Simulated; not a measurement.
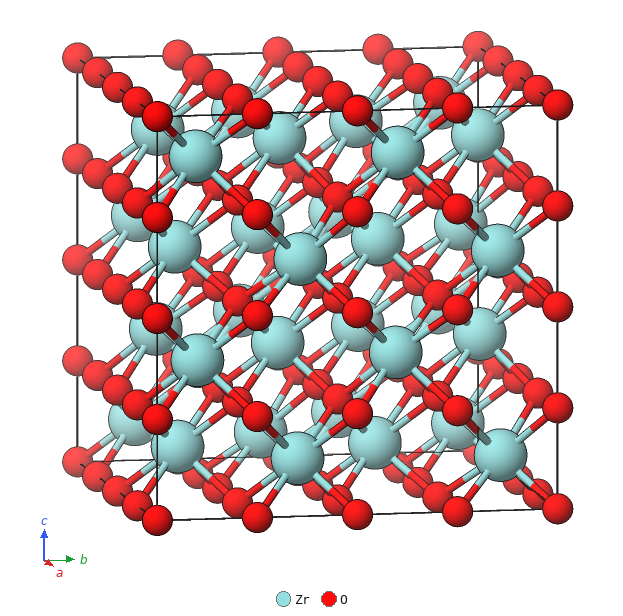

Ball-and-stick drawing of the structure, looking slightly off an axis. The wireframe shows the conventional unit cell.

Lattice: a = 10.269 Å, b = 10.269 Å, c = 10.269 Å, α = 90.00°, β = 90.00°, γ = 90.00°.

The composition is ZrO₂.

> Give the crystal system and centring.

Face-centred cubic.

> What is Zr bonded to?

Each Zr has eight O in a distorted cubic arrangement at about 2.1 to 2.3 Å. Not all metal-metal contacts are counted.

> Describe the coordination of O.

Each O has four Zr in a tetrahedral arrangement at about 2.1 to 2.3 Å.

> Describe the connectivity.

The bonds build a three-dimensional framework.

Where the cell comes from: a known structure type with a point defect put in. No relaxation was applied. It went into a calculation with the program.

At this level of theory the cell isn't at rest (force components up to 1.2 eV/Å), so its distances can differ from those at equilibrium, the more so the softer the solid.

Timing: the run behind this (24 atoms in its input) took 79 s of wall time on 4 threads (processor not recorded). The program was a development build.
